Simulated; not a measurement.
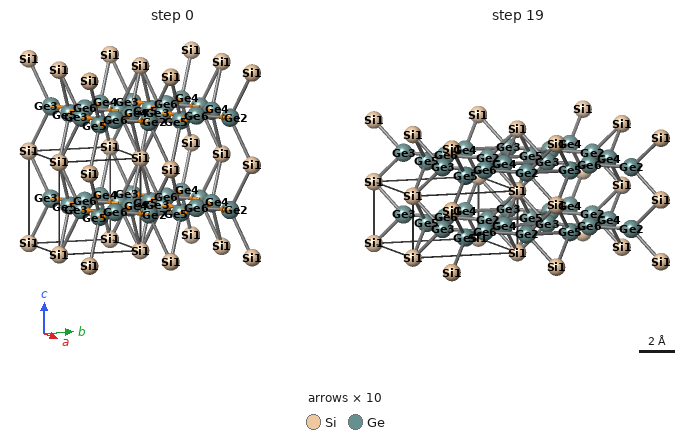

The structure of a crystal of SiGe$_{5}$ (a generated structure, set up in P4/mmm) (coarse preliminary run) before (left) and after (right) a relaxation, at one scale. The orange arrows give the displacements (the part carried along by the change of the cell is left out), 10 times their true length.

The picture is a ball-and-stick view of the cell of the calculation, repeated 2 × 2 × 2 with one cell outlined, seen slightly off an axis.

Level of theory: DFT PBE, scalar-relativistic, plane waves, PAW. (plane-wave cutoff 420 eV; k-point mesh 4 × 4 × 4; occupations gaussian; smearing width 0.1 eV; no spin polarisation; cell and atoms relaxed; force threshold 0.04 eV/Å; at most 70 steps)

### What changed between the two?

The energy falls by 1901 meV per atom in 16 accepted moves (19 points after the start). The largest force component goes from 5.9 to 0.037 eV/Å. Pressure: 44.15 GPa at the start and 0.08 GPa at the end. The line search rejected the trial step at point 15 of the run, counted from 0. The SCF was repeated twice at an unchanged geometry on a basis and grid sized afresh for the cell, which shifted the energy by 65.5 meV per atom at most. The largest moves relative to the cell, 0.075 Å, are those of Ge2, Ge3, Ge4 and Ge5. Ge2 goes along [−1 −1 0]. Si stays in place. The volume changes by +10.7 %, with a = b 5.029 → 6.470 Å (+28.6 %), c 5.407 → 3.616 Å (−33.1 %). Some distances before and after: Ge2–Ge4 1.988 → 2.664 Å, Ge2–Ge6 2.151 → 2.691 Å, Si1–Ge2 3.047 → 2.611 Å. The space group stays P4/mmm (No. 123).

Timing: the PBE cell relaxation behind this (6 atoms in its input) took 2.9 min of wall time on one thread of Arm Neoverse V1, with a peak memory of 0.44 GiB. Launch command: `dft run input.yaml --threads 1 --pin off --max-ram 2560MiB --backend cpu --events-out ev --progress --plain --runs-dir out`. The host was shared, so the time is rough. The program was a development build.
